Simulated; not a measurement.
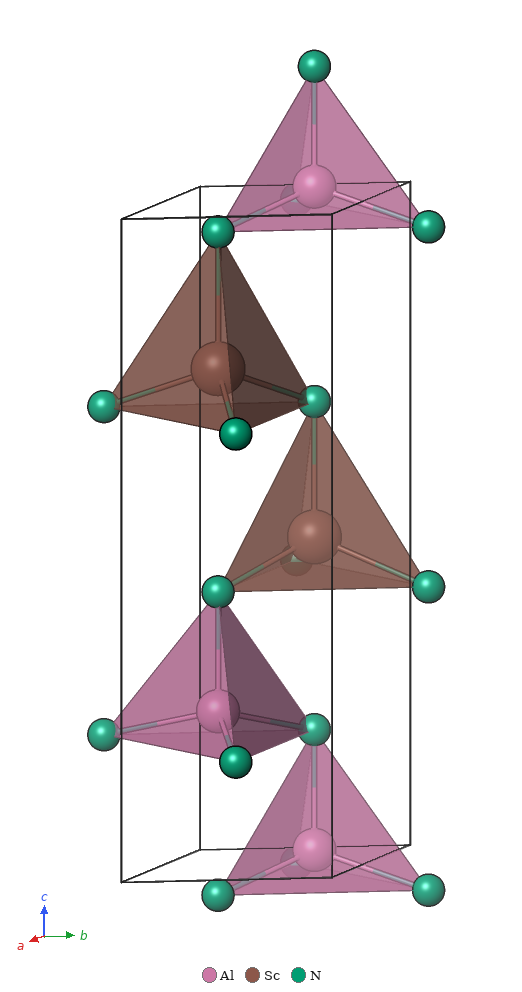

Polyhedral drawing of the structure, looking slightly off an axis. Atoms at the boundary of the conventional unit cell (the box) are drawn once for each face, edge or corner they touch. Some atoms of the next cells are drawn as well.

ScAlN2, space group P3m1 (No. 156), a = 3.304 Å, b = 3.304 Å, c = 10.442 Å, α = 90.00°, β = 90.00°, γ = 120.00°. Provenance: a structure type filled with these elements by a generator (whether the compound takes this form wasn't checked). Earlier steps of the study, as a rule a relaxation of our own, may have changed the cell and positions, so they can lie some per cent off the listed ones. It went into a calculation with the program.

This one geometry was computed with an electronic-structure code (DFT, plane waves, PAW) at four levels of theory: HSE06, PBE0, PBE and r2SCAN. It was relaxed beforehand with r2SCAN.

Question: Which level gives the highest pressure at this volume, and what does that say about its equilibrium volume?

Answer: Highest: PBE (2.7 GPa), which points to the largest equilibrium volume. Lowest, with the smallest volume: HSE06 (-0.7 GPa) and PBE0 (-0.7 GPa). Levels within 0.5 GPa of each other can't be told apart.

Question: How does the band gap change with the level of theory?

Answer: PBE: a gap of 3.12 eV, indirect, though the smallest direct gap is only 1 meV larger; r2SCAN: a gap of 3.50 eV, indirect, though the smallest direct gap is only 1 meV larger; HSE06: a gap of 4.39 eV, indirect, though the smallest direct gap is only 3 meV larger; PBE0: a gap of 5.12 eV, indirect, though the smallest direct gap is only 3 meV larger.

Question: Collect the results in a table.

Answer:
| level | cutoff (eV) | k-mesh of the run's cell | gap (eV) | pressure (GPa) |
| --- | --- | --- | --- | --- |
| HSE06 | 420 | 6×6×2 | 4.39 | -0.7 |
| PBE0 | 420 | 6×6×2 | 5.12 | -0.7 |
| PBE | 420 | 12×12×4 | 3.12 | 2.7 |
| r2SCAN | 500 | 12×12×4 | 3.50 | 0.0 |

Gaps are taken on the k-mesh, the band path or extra points of each run.

Wall times with 8 atoms in the input: PBE band structure, 7.8 s; r2SCAN single point, 14 s; HSE06 single point, 63 s; PBE0 single point, 69 s. They ran on 4 threads of Arm Neoverse V2. Launch command: `dft run input.yaml --threads 4 --pin off --max-ram 6451MiB --backend cpu --events-out ev --progress --plain --runs-dir out`. The times give a sense of scale, and aren't a controlled comparison. The hosts were shared, so the times are rough. The program was a development build.
